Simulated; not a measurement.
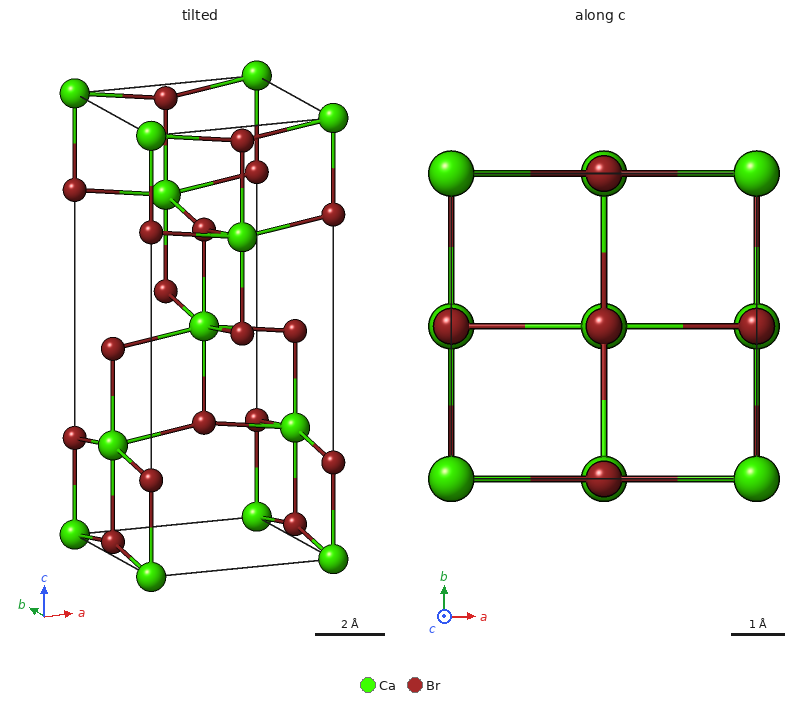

Structure drawing (ball-and-stick), viewed slightly off an axis and along the c axis. The edges of the conventional unit cell are marked. Cell: a = 5.79 Å, b = 5.79 Å, c = 13.30 Å, α = 90.00°, β = 90.00°, γ = 90.00°.

The initial geometry was a structure type filled with these elements by a generator (whether the compound takes this form wasn't checked). Earlier steps of the study may have refined or changed the cell and positions. The program was used for an electronic-structure calculation on it.

### What is this?

The stoichiometry is CaBr₂. The atoms follow space group I4_1/amd (No. 141); the Bravais lattice is body-centred tetragonal. It adopts the structure known as anatase. With Z = 4, the cell contains 4 Ca, 8 Br. Each Ca atom is coordinated by six Br in a distorted octahedral arrangement at about 2.9 Å. Br bonds to three Ca at about 2.9 Å. The bonds build a three-dimensional framework.

Results below were computed with an electronic-structure code, DFT LDA, scalar-relativistic, plane waves, PAW; the settings were a cutoff energy of 420 eV, k-points about 0.26 Å⁻¹ apart, Gaussian smearing of 0.02 eV, no spin polarisation.

### Does it come out as a metal, or with a gap?

An insulator at this level, with a gap of 4.30 eV, indirect.

### How charged are the atoms, by the Bader scheme?

Ca +1.50 e; Br -0.75 e.

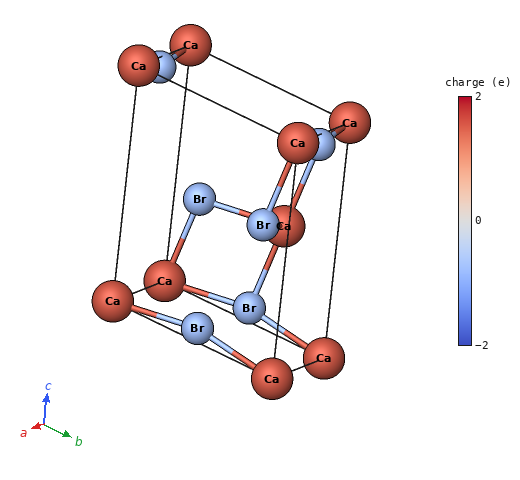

The atoms coloured by those charges. The run's cell of 6 atoms is drawn in a reduced setting, so axes and origin can differ from the first picture.

### Is this an equilibrium geometry for the method given?

No. The largest force is 0.17 eV/Å, on Br. The pressure is -2.6 GPa, so the cell would contract.

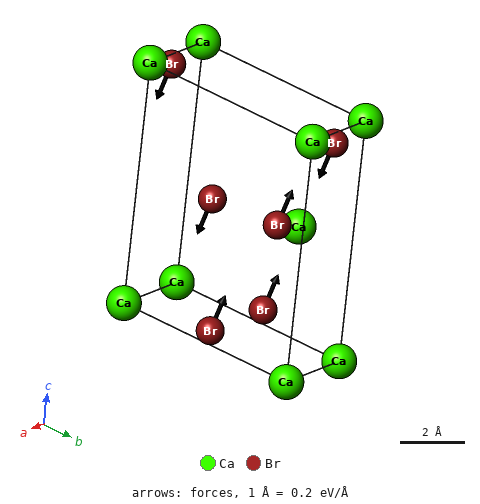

The forces as arrows. The run's cell of 6 atoms is drawn in a reduced setting, so axes and origin can differ from the first picture.

Cost: the LDA single point behind this (6 atoms in its input) needed 94 s of wall time on one thread of Arm Neoverse V2, with a peak memory of 0.8 GiB. Command: `dft run input.yaml --threads 1 --pin off --max-ram 2560MiB --backend cpu --events-out ev --progress --plain --runs-dir out`. The host was shared with other jobs. The program was a development build.
